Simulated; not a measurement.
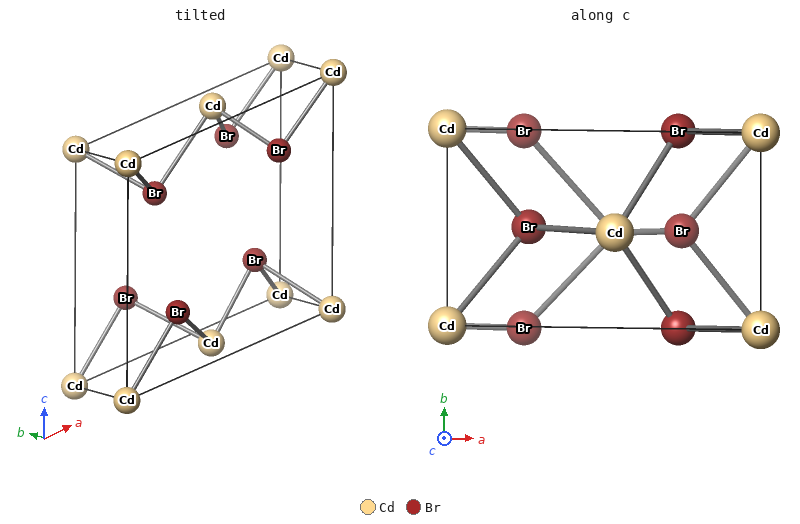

The crystal in a ball-and-stick representation, seen slightly off an axis and along the c axis. The unit cell is drawn as a box. Cell: a = 6.79 Å, b = 3.99 Å, c = 6.89 Å, α = 90.79°, β = 69.34°, γ = 91.02°.

The structure is a generated cell, made by putting these elements into a known structure type (the compound may or may not exist in this form), with the atoms shaken; no relaxation was done. It was run through an electronic-structure code as a DFT input.

### What can be read from this drawing?

The solid is CdBr$_{2}$. Symmetry: P1 (translations only). It is a distorted form of a rhombohedral (trigonal R) structure, space group R-3m (No. 166) within 0.60 Å: cadmium chloride (CdCl₂) type. Content of the cell: 2 Cd, 4 Br (Z = 2). Cd is linked to six Br in a distorted octahedral arrangement at about 2.6 to 3.0 Å. Br is linked to three Cd in a trigonal pyramidal arrangement at about 2.6 to 3.0 Å. The contacts within bonding distance build CdBr2 layers parallel to (001).

Theory: DFT, PAW plane waves, r2SCAN. Numerical settings: plane-wave cutoff 500 eV, a 3×5×3 sampling of the Brillouin zone, Gaussian smearing of 0.068 eV, no spin polarisation.

### What is the electronic character?

An insulator at this level, with a gap of 3.26 eV on the k-mesh.

### State the Bader charges by element.

Cd +1.08 e; Br -0.58 to -0.49 e.

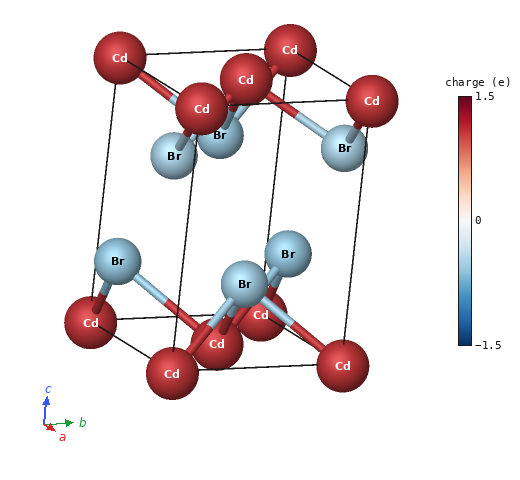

The atoms coloured by those charges. The run's cell of 6 atoms is drawn, so axes and origin can differ from the first picture.

### Does the calculation find this structure at rest?

No. The largest force is 1.59 eV/Å, on Cd. The pressure is -0.4 GPa. The stress isn't hydrostatic: its largest component is 1.6 GPa in size.

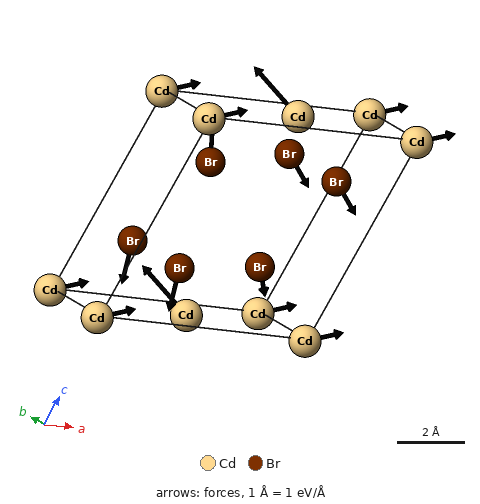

The forces as arrows. The run's cell of 6 atoms is drawn, so axes and origin can differ from the first picture.

Run time: the run behind this (6 atoms in its input) took 95 s (wall time) on one thread (processor not recorded). The program was a development build.
